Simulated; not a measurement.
Consider AlCu.

Input file:

```
crystal:
  lattice:
    - [-3.93519, 3.721265, -3.93813]
    - [4.023328, 3.896585, 4.025312]
    - [3.602038, -3.808447, -3.69216]
  atoms:
    - { symbol: Al, position: [0.2568437885, 0.9946555152, 0.7524026615] }
    - { symbol: Al, position: [0.9971886202, 0.2596518857, 0.752064079] }
    - { symbol: Al, position: [0.499203069, 0.9984751871, 0.4961608906] }
    - { symbol: Al, position: [0.2497910056, 0.2502094195, 0.4989258553] }
    - { symbol: Al, position: [0.0023801088, 0.5016586565, 0.5021125622] }
    - { symbol: Al, position: [0.5046115557, 0.2414654627, 0.2461627325] }
    - { symbol: Al, position: [0.7504675942, 0.750042029, 0.4992672493] }
    - { symbol: Al, position: [0.2441383014, 0.5063166455, 0.2458173245] }
    - { symbol: Cu, position: [0.746533689, 0.5009519032, 0.7458154628] }
    - { symbol: Cu, position: [0.4999659559, 0.7470852696, 0.746873375] }
    - { symbol: Cu, position: [0.7527123867, 0.9985240524, 0.251071664] }
    - { symbol: Cu, position: [0.0030659221, 0.0033517267, 0.9991419959] }
    - { symbol: Cu, position: [0.000557704, 0.7543314818, 0.2522565247] }
    - { symbol: Cu, position: [0.750298687, 0.2508189417, 0.9989923486] }
    - { symbol: Cu, position: [0.4980905176, 0.4977411433, 0.9989488562] }
    - { symbol: Cu, position: [0.2476523908, 0.7506773329, 0.9989384507] }
basis:
  ecutwfc: 420
kpoints:
  mp_grid: { grid: [6, 6, 7] }
hamiltonian:
  xc: pbe
scf:
  occupations: { method: gaussian, width: 0.1 }
  n_extra_bands: 8
output:
  forces: true
  stress: true
  eigenvalues: true
  populations: true
  dos:
    method: { smearing: { sigma: 0.1, scheme: gaussian } }
    projected: true
    de: 0.02
  write_density: true
  write_potential: true
  elf: true
  volumetric_format: npy
```

Run with:

```sh
dft run input.yaml --threads 4 --pin off --max-ram 9216MiB --backend cpu --events-out ev --progress --plain --runs-dir out
```

Below, planes, directions and counts refer to the standardised cell (a = 7.62 Å, b = 10.32 Å, c = 6.70 Å, α = 89.96°, β = 122.83°, γ = 90.01°).

Space group P1; a generated structure, not necessarily the stable one; computed without spin polarisation.

The calculation used DFT PBE, scalar-relativistic, plane waves, PAW.

### What will maps of the valence pseudo-density and electron localisation function show?

Al–Al (2.55 Å): ρ at the midpoint is about 0.27 e/Å³; the ELF peaks at about 0.75 between the atoms.
Al–Cu (2.58 Å): the density is about 0.29 e/Å³ at the midpoint; the ELF peaks at about 0.65 between the atoms.
Cu–Cu (2.61 Å): ρ is about 0.24 e/Å³ halfway; the ELF is about 0.25 at the midpoint; no shared electron pair shows on this line.

### Does the calculation make it a metal, or give it a gap?

It has no gap at the Fermi level at this level of theory.

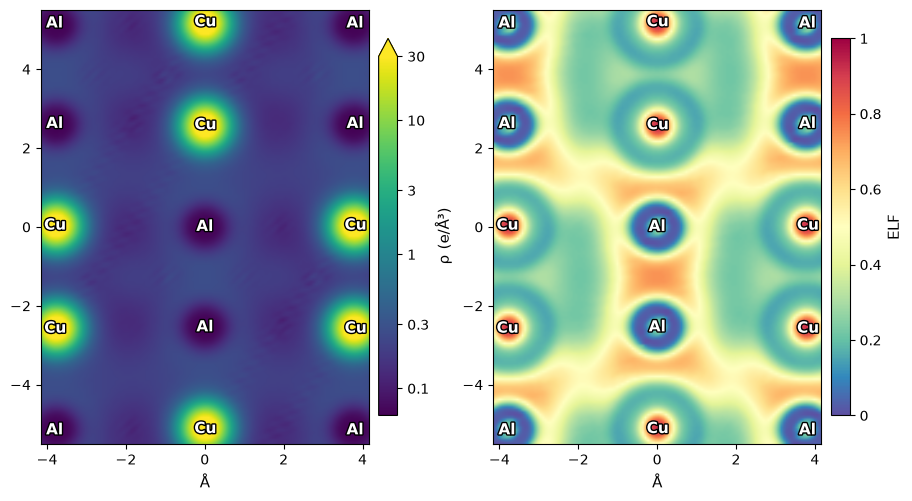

Computed valence pseudo-density and electron localisation function on the (001) plane of the standardised cell, in this order. 

In a PAW calculation such maps are meaningful between the atoms, not at the nuclei.

Timing: a run of the PBE single point behind this (16 atoms in its input) needed 2.5 min on 4 threads of Arm Neoverse V1, with a peak memory of 2.1 GiB. The host was shared with other jobs. The program was a development build.
